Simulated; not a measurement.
Consider Gd$_{2}$SO$_{2}$.

Input

```
crystal:
  lattice:
    - [3.9031468441, 0.0, 0.0]
    - [-1.9515734221, 3.3802243217, 0.0]
    - [0.0, 0.0, 6.7625423958]
  atoms:
    - { symbol: Gd, position: [0.3333333333, 0.6666666667, 0.2826113471], spin: 7.55 }
    - { symbol: Gd, position: [0.6666666667, 0.3333333333, 0.7173886529], spin: 7.55 }
    - { symbol: O, position: [0.3333333333, 0.6666666667, 0.6282475257] }
    - { symbol: O, position: [0.6666666667, 0.3333333333, 0.3717524743] }
    - { symbol: S, position: [0.0, 0.0, 0.0] }
basis:
  ecutwfc: 500
  ecutrho_ratio: 4
kpoints:
  mp_grid: { grid: [8, 8, 4] }
hamiltonian:
  xc: r2scan
scf:
  occupations: { method: gaussian, width: 0.05 }
output:
  forces: true
  stress: true
  eigenvalues: true
  populations: true
  write_density: true
  write_potential: true
  elf: true
  volumetric_format: npy
magnetization:
  spin_polarized: true
relax:
  f_tol: 0.01
  max_steps: 40
  cell: { stress_tol: 0.1, fix: [volume] }
```

Command:

```sh
dft run input.yaml --threads 4 --pin off --max-ram 8192MiB --backend cpu --events-out ev --progress --plain --runs-dir out
```

Below, planes, directions and counts refer to the conventional cell (a = 3.90 Å, b = 3.90 Å, c = 6.77 Å, α = 90.00°, β = 90.00°, γ = 120.00°).

The fields are those of the run's last geometry, not of the input's.

Space group P-3m1; started from the Ce2O2S prototype; changed on purpose from its base cell (volume × 1.040); computed pressure about −4 GPa in this cell; spin-polarised.

The calculation used DFT r2SCAN, scalar-relativistic, plane waves, PAW.

Question: What can the converged valence pseudo-density, electron localisation function and spin density tell about the bonding?

Answer: Gd–O (2.33 Å): the density is about 0.46 e/Å³ at the midpoint; the ELF peaks at about 0.85 in the valence shell of O, 0.6 Å from its nucleus, and drops to about 0.15 between the two atoms: no localised pair shows between them.
Gd–S (2.96 Å): ρ at the midpoint is about 0.2 e/Å³; the ELF peaks at about 0.85 in the valence shell of S, 0.9 Å from its nucleus, and drops to about 0.10 between the two atoms: no shared electron pair shows on this line.
The largest spin moments sit on Gd: +6.9 μB (×2) in one cell of 5 atoms: parallel moments (a ferromagnetic arrangement) in this solution. The cell of the calculation (5 atoms) carries 14.0 μB of net spin moment.

Question: Metal or insulator at this level of theory?

Answer: It is gapped, with a Kohn–Sham gap of 2.9 eV at the computed k-points (the band edges may lie off the mesh, which would make the gap smaller).

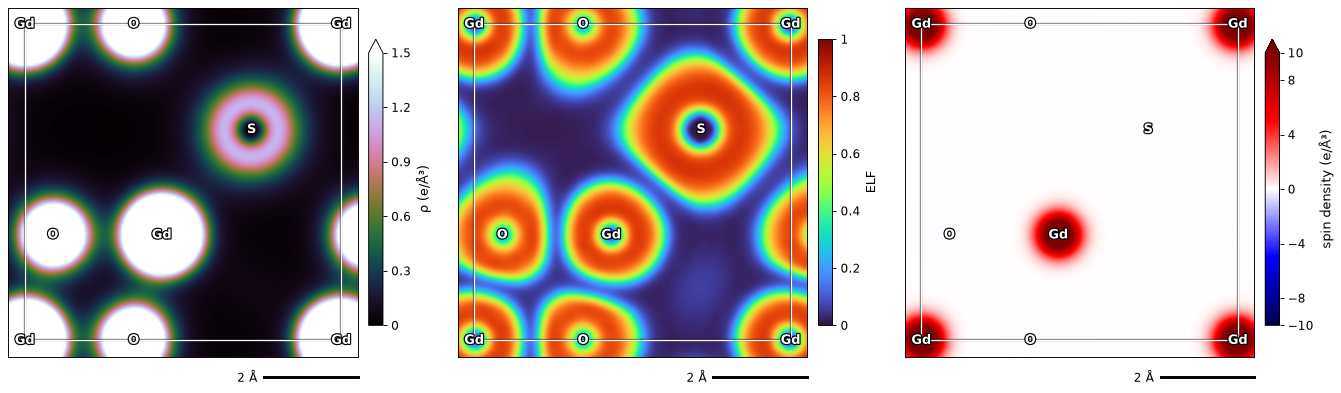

Computed valence pseudo-density, electron localisation function and spin density on the (110) plane of the conventional cell, in this order. 

Time and hardware: the r2SCAN fixed-volume relaxation behind this (5 atoms in its input) needed 89 s of wall time on 4 threads of Arm Neoverse V1, with a peak memory of 0.81 GiB. The host was shared, so the time is rough. The program was a development build.
